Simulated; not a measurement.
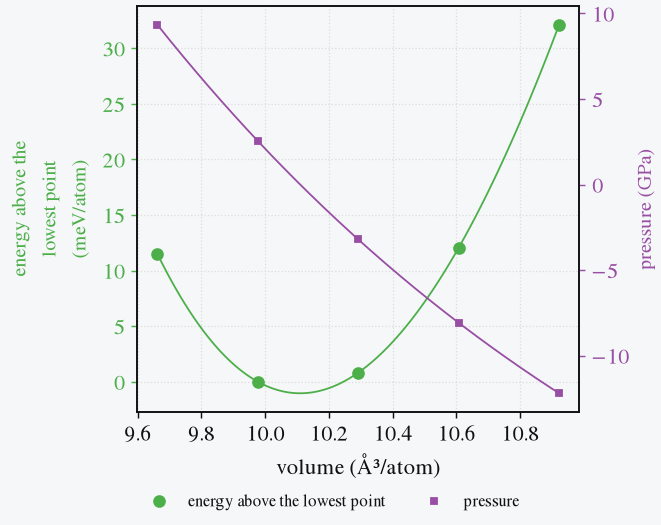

The picture above shows the energy above the lowest point and pressure against volume for AsO₂, space group Fm-3m (No. 225) (one of a set of cubic test structures, which need not be the stable phase).

Computed with a development build: equation of state of a cubic crystal from periodic Kohn-Sham density functional theory without spin, third-order Birch-Murnaghan fit to the free energies; pressure corrected for the finite basis. Level: r2SCAN.

```csv
setting,value
structure type,fluorite
atoms in cell,3
space group number,225
lattice centring,face-centred primitive
k mesh,12×12×12
occupation method,Fermi–Dirac
occupation width,0.1 eV
wave cutoff,500 eV
datasets,soft-1 PAW
density tolerance,1e-07 eV
bands,18
density cutoff ratio,4
search for lower states,default
```

Q: Give the fitted equation-of-state parameters.

A: A third-order Birch–Murnaghan fit gives V0 = 10.11 Å³/atom, B0 = 187 GPa and B′ = 4.4.

Q: Read off the course of the pressure.

A: It falls from 9.3 GPa at volume 9.66 Å³/atom to −12.2 GPa at 10.92 Å³/atom, and changes sign near 10.12 Å³/atom.

Limits of the calculation: cubic model structure, not the ambient form.

The computed values:

```json
{"volume (Å³/atom)": "9.66", "energy above the lowest point (meV/atom)": "11.5", "pressure (GPa)": "9.3"}
{"volume (Å³/atom)": "9.98", "energy above the lowest point (meV/atom)": "0.0", "pressure (GPa)": "2.5"}
{"volume (Å³/atom)": "10.29", "energy above the lowest point (meV/atom)": "0.8", "pressure (GPa)": "-3.2"}
{"volume (Å³/atom)": "10.61", "energy above the lowest point (meV/atom)": "12.0", "pressure (GPa)": "-8.1"}
{"volume (Å³/atom)": "10.92", "energy above the lowest point (meV/atom)": "32.1", "pressure (GPa)": "-12.2"}
```
